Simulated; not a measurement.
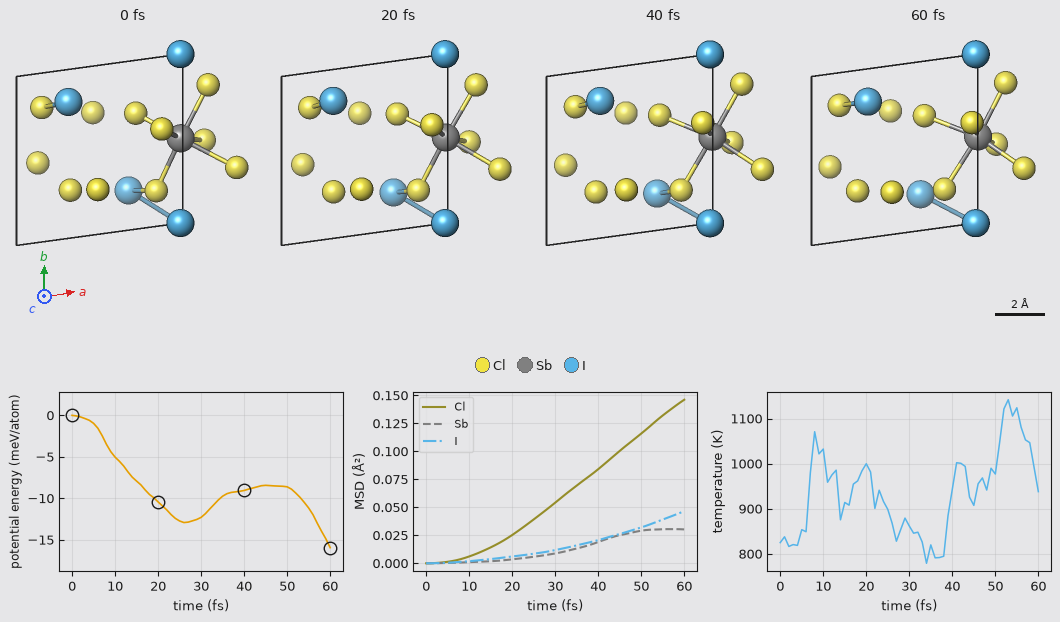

First-principles dynamics of a 12-atom cell of SbI₃Cl₈, 60 fs long. Frames and the history of the run. The picture is a ball-and-stick view of the simulation cell, seen along the c axis. Bonds to atoms that aren't drawn are left out.

All numbers below come from DFT, PAW plane waves, PBEsol. Run with plane-wave cutoff 420 eV; k-point mesh 2 × 2 × 2; Fermi-Dirac smearing 0.05 eV; Langevin thermostat (NVT); set temperature 900 K; time step 1 fs.

> Describe the run.

The mean temperature in the second half is 952 K (standard deviation 106 K). The potential energy in the second half lies on average 10.2 meV per atom below the first frame. Root-mean-square distances from the starting positions over the second half, with the common drift of all atoms taken out: Cl 0.32 Å, I 0.17 Å, Sb 0.15 Å. The run lasts only 60 fs, too short to tell vibration from diffusion.

The run took 4.5 min on 2 threads of Arm Neoverse V1, with other jobs on the host, peak memory 0.87 GiB.
